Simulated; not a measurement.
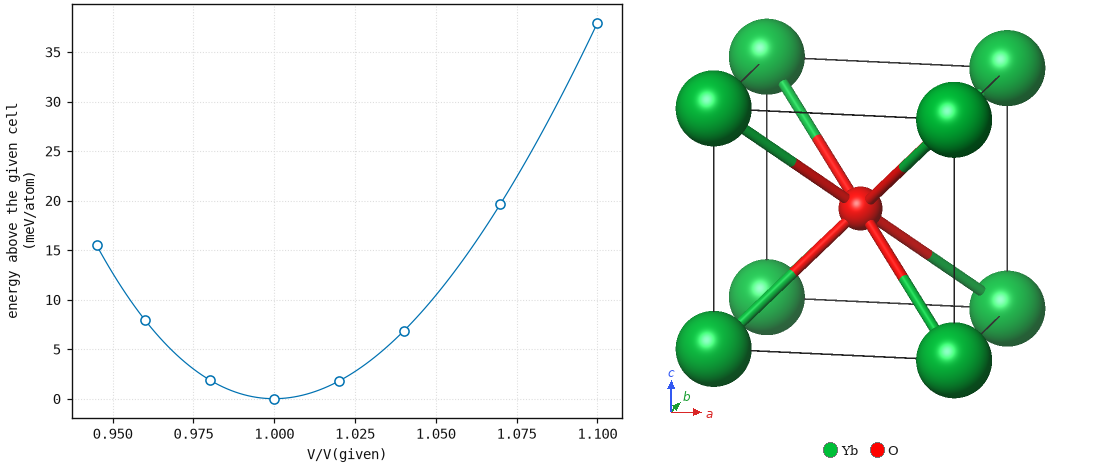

The picture above shows the energy above the given cell against V/V(given) for YbO, space group Pm-3m (No. 221) (cell built by us, not taken from a database). The conventional cell is drawn beside the plot.

Structure:
```cif
data_structure
_symmetry_space_group_name_H-M 'P 1'
_symmetry_Int_Tables_number 1
_cell_length_a 2.9751
_cell_length_b 2.9751
_cell_length_c 2.9751
_cell_angle_alpha 90.000
_cell_angle_beta 90.000
_cell_angle_gamma 90.000
_cell_volume 26.33
loop_
_atom_site_label
_atom_site_type_symbol
_atom_site_fract_x
_atom_site_fract_y
_atom_site_fract_z
_atom_site_occupancy
Yb1 Yb 0.00000 0.00000 0.00000 1
O1 O 0.50000 0.50000 0.50000 1
```

Calculation: plane-wave density functional theory, PAW datasets, Gaussian smearing 0.05 eV: equation of state, the given cell scaled in volume with shape and atoms relaxed at each volume (as far as symmetry leaves them free); third-order Birch-Murnaghan fit. Level: PBE, no spin polarisation.

- PAW set: soft_2
- wave cutoff: 420 eV
- k mesh: 12×12×12
- symmetry use: detected

V(given) is 13.17 Å³/atom.

From this curve and the settings, what does the calculation give for the pressure at the same points?

The pressure falls from 7.2 GPa at V/V(given) 0.945 to −8.3 GPa at 1.100, and changes sign near 1.000.

```tsv
V/V(given)	pressure (GPa)
0.945	7.2
0.960	5.0
0.980	2.4
1.000	0.0
1.020	-2.1
1.040	-4.0
1.070	-6.4
1.100	-8.3
```

Time and hardware: 8 of the runs behind this (PBE single point; inputs of 2 atoms) took 1.5 to 13 s of wall time each (median 2 s), on 2 threads of Arm Neoverse V1. Launch command: `dft run input.yaml --threads 2 --pin off --max-ram 2662MiB --backend cpu --events-out ev --progress --plain --runs-dir out`. The hosts were shared, and the program was a development build.
